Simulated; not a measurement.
System: I, space group Fm-3m (No. 225).

The given structure:
```yaml
crystal:
  lattice:
    - [0.00000, 2.60059, 2.60059]
    - [2.60059, 0.00000, 2.60059]
    - [2.60059, 2.60059, 0.00000]
  atoms:
    - { symbol: I, position: [0.00000, 0.00000, 0.00000] }
```

One of the inputs:
```
crystal:
  lattice:
    - [0.0, 2.6005916619, 2.6005916619]
    - [2.6005916619, 0.0, 2.6005916619]
    - [2.6005916619, 2.6005916619, 0.0]
  atoms:
    - { symbol: I, position: [0.0, 0.0, 0.0] }
kpoints:
  mp_grid: { grid: [14, 14, 14] }
  band_path:
    path:
      - [0.0, 0.0, 0.0]
      - [0.5, 0.0, 0.5]
      - [0.625, 0.25, 0.625]
      - [0.375, 0.375, 0.75]
      - [0.0, 0.0, 0.0]
      - [0.5, 0.5, 0.5]
      - [0.5, 0.25, 0.75]
      - [0.5, 0.0, 0.5]
    npoints: 8
scf:
  occupations: { method: fermi_dirac, width: 0.08 }
hamiltonian:
  xc: pbe
  pseudopotentials: { kind: all_electron, lapw: { basis_error: 0.001 } }
output:
  forces: true
  stress: true
  eigenvalues: true
  populations: true
  dos: { projected: true, de: 0.2, e_range: [-14, 8] }
```

Method: periodic Kohn-Sham DFT of a crystal at fixed atoms, scaled to the stated factor times the given cell; pressure positive in compression, energy less spherical unpolarised free atoms. Level: PBE.

method all-electron LAPW; relativity scalar; k mesh 14×14×14; occupations Fermi–Dirac; smearing width 0.08 eV; basis error target 1 (meV/atom); nucleus Gaussian.

V(given) is 35.18 Å³/atom.

What does the calculation give for the energy less free atoms and pressure against V/V(given)? The V/V(given) takes the values 0.941, 0.970, 1.000, 1.030, 1.060.

A third-order Birch–Murnaghan fit gives V0 = 35.21 Å³/atom, B0 = 22.8 GPa and B′ = 5.9. The energy less free atoms is −1.0326 eV/atom at V/V(given) 0.941 and −1.0355 eV/atom at 1.060; the lowest computed point is at V/V(given) 1.000 (−1.0431 eV/atom), and no other minimum shows. The pressure falls from 1.697 GPa at V/V(given) 0.941 to −1.108 GPa at 1.060, and changes sign near 1.001.

| V/V(given) | energy less free atoms (eV/atom) | pressure (GPa) |
| --- | --- | --- |
| 0.941 | −1.0326 | 1.697 |
| 0.970 | −1.0406 | 0.787 |
| 1.000 | −1.0431 | 0.026 |
| 1.030 | −1.0412 | −0.599 |
| 1.060 | −1.0355 | −1.108 |

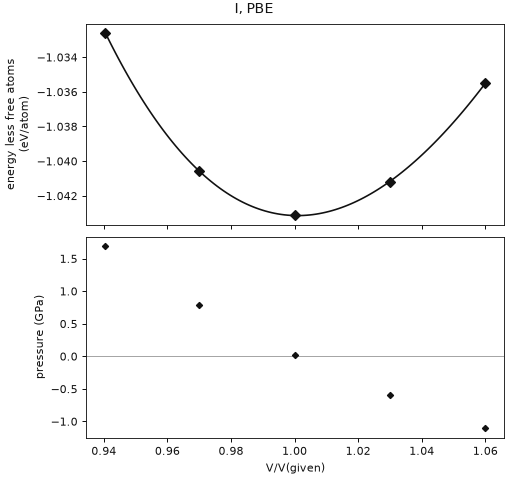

Keep in mind: no spin-orbit coupling on heavy atoms.

Cost: 5 timed runs behind this took 5.8 to 7.4 s of wall time each (median 6 s), on one thread (processor not recorded). The program was a development build.
